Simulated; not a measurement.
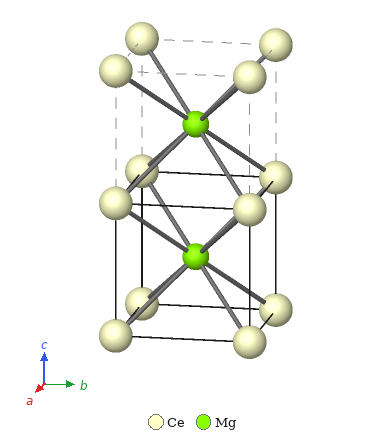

Structure drawing (ball-and-stick), viewed slightly off an axis. A block of 1×1×2 cells is shown, with one conventional unit cell in solid outline.

Describe the arrangement of the atoms.

- The compound is CeMg.
- The symmetry is that of Pm-3m (No. 221), on a primitive cubic lattice.
- Type of structure: caesium chloride (CsCl, B2) type.
- It has 2 atoms to the cell (1 Ce, 1 Mg).
- Around each Ce lie eight Mg in a cubic arrangement. Mg sits among eight Ce in a cubic arrangement.
- The bonds build a three-dimensional framework.

Provenance: a structure type known for this compound. Earlier steps of the study may have refined or changed the cell and positions. It went into a calculation with the program.

The PBE+U single point behind this (2 atoms in its input) needed 6.2 s of wall time on 2 threads of Arm Neoverse V1, with a peak memory of 0.38 GiB. The host was shared, and the program was a development build.
